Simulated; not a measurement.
System: ZnSnN$_{2}$, space group Pmmn (No. 59), 8 atoms in the cell, relaxed with r2SCAN.

```cif
data_structure
_symmetry_space_group_name_H-M 'P 1'
_symmetry_Int_Tables_number 1
_cell_length_a 3.2102
_cell_length_b 4.2916
_cell_length_c 6.5800
_cell_angle_alpha 90.000
_cell_angle_beta 90.000
_cell_angle_gamma 90.000
_cell_volume 90.65
loop_
_atom_site_label
_atom_site_type_symbol
_atom_site_fract_x
_atom_site_fract_y
_atom_site_fract_z
_atom_site_occupancy
Zn1 Zn 0.00000 0.00000 0.90063 1
N1 N 0.00000 0.50000 0.86585 1
Zn2 Zn 0.50000 0.50000 0.09937 1
N2 N 0.50000 0.00000 0.13415 1
Sn1 Sn 0.00000 0.00000 0.36248 1
N3 N 0.00000 0.50000 0.40314 1
Sn2 Sn 0.50000 0.50000 0.63752 1
N4 N 0.50000 0.00000 0.59686 1
```

PBE, built-in PAW set, no spin polarisation, no spin-orbit coupling, 8×6×4 k mesh, 420 eV cutoff, Fermi-Dirac smearing of 0.02 eV.

Predict the main features of the band structure. The path is Γ–X–S–Y–Γ–Z–U–R–T–Z|X–U|Y–T|S–R.

A semiconductor. The gap along this path is 0.53 eV and indirect, from the valence-band top between R and T to the conduction-band bottom at Γ; the smallest direct gap is 0.88 eV, at Γ. The direct gaps are 2.62 eV at Z, 1.93 eV at X and 0.88 eV at Γ.

LDA, GGA and most meta-GGA functionals understate gaps. The cell is at 6 GPa in this functional. The cell was built by a generator and needn't be a form met in nature. In reduced coordinates of the cell that was run, X is (0.5, 0, 0), S is (0.5, 0.5, 0), Y is (0, 0.5, 0), Z is (0, 0, 0.5), U is (0.5, 0, 0.5), R is (0.5, 0.5, 0.5) and T is (0, 0.5, 0.5).

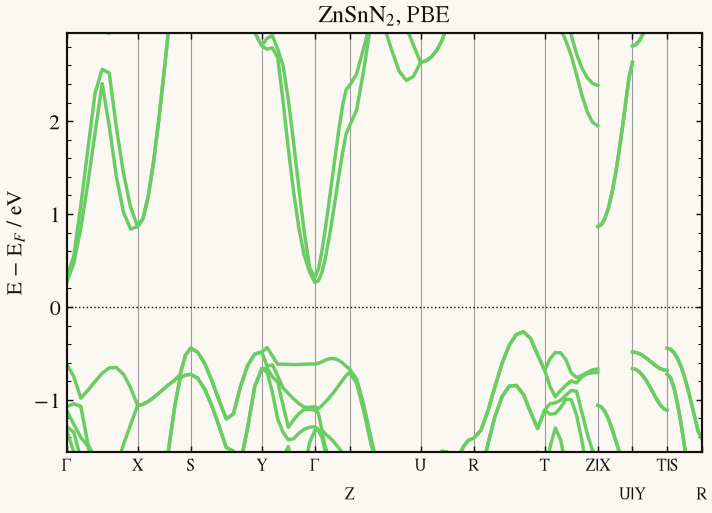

Band structure. Energies are counted from the Fermi level.

Timing: the PBE band structure behind this (8 atoms in its input) needed 9.6 s on 2 threads of AMD EPYC 7R13 (Zen 3), with a peak memory of 0.8 GiB. Command: `dft run input.yaml --threads 2 --pin off --max-ram 20275MiB --backend cpu --events-out ev --progress --plain --runs-dir out`. The host was shared, and the program was a development build.
